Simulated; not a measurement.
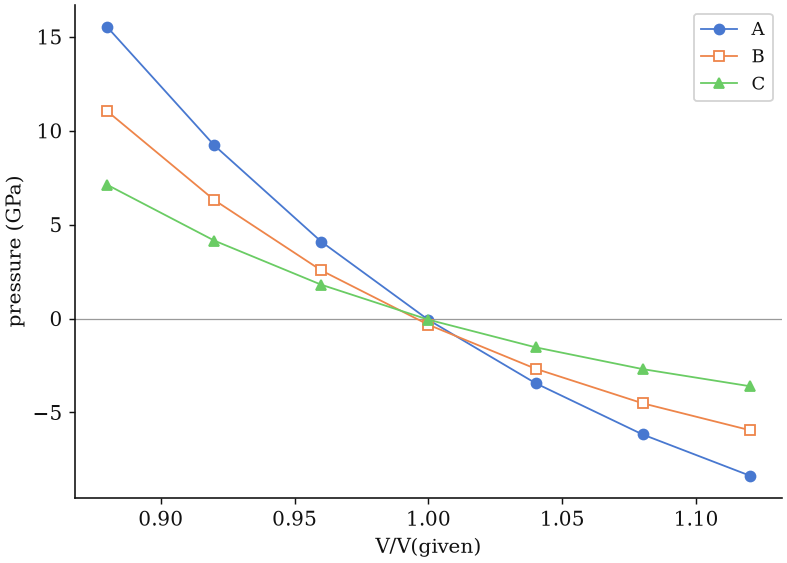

The figure shows the pressure against V/V(given), with one curve for each element, for Ge, Si and Sn (all in space group Fd-3m (No. 227)). The labels are replaced by letters.

Calculation: plane-wave DFT, scalar-relativistic PAW made under PBE with cores redone for the functional, no dispersion; the given relaxed cell is scaled uniformly, energy at zero smearing counts from the unscaled cell, pressure at the given Fermi-Dirac smearing is positive in compression. Level: PBEsol, no spin polarisation.

wave cutoff 420 eV.

> Which letter stands for which compound?

A: Si; B: Ge; C: Sn.

Timing: 21 timed runs behind this (PBEsol equation of state; inputs of 2 atoms) needed 0.92 to 4 s of wall time each (median 1.1 s), on 1 to 4 threads (processor not recorded). The program was a development build.
